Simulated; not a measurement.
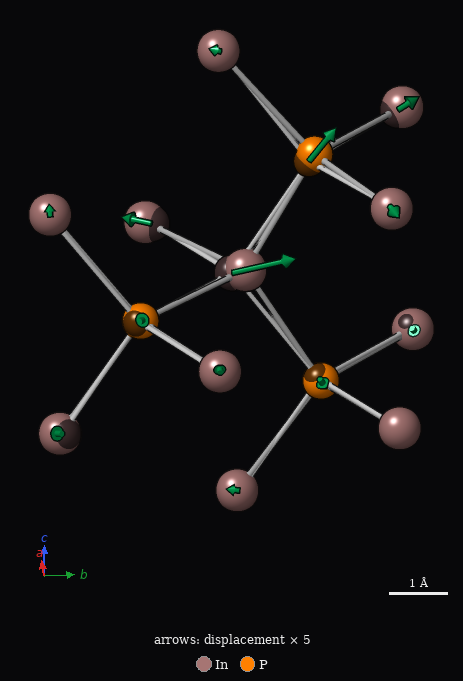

This is a relaxation of a defect cell of composition In$_{33}$P$_{31}$. The starting structure is drawn faded, the final one solid; green arrows show the displacements, 5 times their true length.

The picture is a ball-and-stick view of the atoms within 4.2 Å of the atom that moves most (axes of the cell of the calculation (origin shifted)), seen from a free direction.

The calculation used DFT, PBEsol, PAW, plane waves. Settings: plane-wave cutoff 420 eV; k-point mesh 1 × 1 × 1; mesh shifted by (0.25, 0.25, 0.25); no spin polarisation; atoms relaxed in a fixed cell; force threshold 0.03 eV/Å; at most 80 steps.

**Atoms of which element are displaced furthest, and by how much?**

Indium: up to 0.25 Å, against 0.18 Å for phosphorus.

**Describe the change and its energy.**

Over 5 geometry steps the energy falls by 0.814 eV per cell of the calculation. Largest force component: 0.94 eV/Å at the start, 0.014 eV/Å at the end. The atom that moves furthest is an In atom (0.25 Å along [1 2 0]). By element the largest moves are In 0.25 Å, P 0.18 Å. The cell doesn't change. Among the contacts that change: In–In 2.580 → 2.883 Å, In–P 2.498 → 2.568 Å, In–P 2.511 → 2.480 Å, In–P 2.530 → 2.560 Å. Among the angles between lasting bonds that change: In–In–P 107.5° → 97.7°, P–In–P 111.2° → 119.6°, In–P–In 109.4° → 102.3°. The run took 8.1 s on 1 × NVIDIA GB200 with 8 threads of Arm Neoverse-V2, peak memory 2 GiB.
